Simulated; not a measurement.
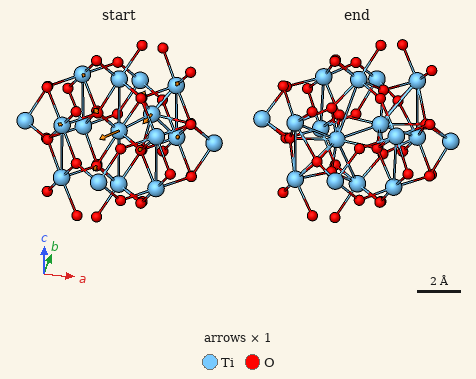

The structure of a defect cell of composition Ti25O48 (cell charge +2) before (left) and after (right) a relaxation, at one scale. The orange arrows give the displacements, at their true length.

Style: ball-and-stick. Shown: the atoms within 5.0 Å of the atom that moves most (axes of the cell of the calculation (origin shifted)), from a free direction.

These are results of DFT, PBEsol, PAW, plane waves, not measurements. Settings: plane-wave cutoff 420 eV; k-point mesh 1 × 1 × 1; mesh shifted by (0.25, 0.25, 0.25); collinear spin; atoms relaxed in a fixed cell; force threshold 0.03 eV/Å; at most 80 steps.

Q: Summarise the run.

A: The atom that moves furthest is a Ti atom (1.21 Å along [−1 −1 0]). Largest moves by element: Ti 1.21 Å, O 0.41 Å. The cell doesn't change. Some distances before and after: O–Ti 3.489 → 2.164 Å, O–Ti 1.931 → 3.238 Å, O–Ti 1.992 → 3.232 Å, O–Ti 3.458 → 2.237 Å. New near contacts form, among them: O–Ti (2.71 → 2.10 Å), O–Ti (2.76 → 2.02 Å), O–Ti (3.46 → 2.24 Å), O–Ti (3.49 → 2.16 Å). Near contacts open, among them: O–Ti (1.93 → 3.24 Å), O–Ti (1.99 → 3.23 Å). Among the angles between lasting bonds that change: Ti–O–Ti 165.4° → 120.8°, Ti–O–Ti 129.5° → 90.8°, Ti–O–Ti 129.4° → 90.8°. Over 15 geometry steps the energy falls by 19.668 eV per cell of the calculation. The largest force component goes from 42 to 0.021 eV/Å. The program noted that the starting moments weren't kept. The run took 25 s on 1 × NVIDIA GB200 with 8 threads of Arm Neoverse-V2, peak memory 2 GiB.

Limits of the set-up: the cell is charged, on a uniform background, and energies carry no finite-size correction.
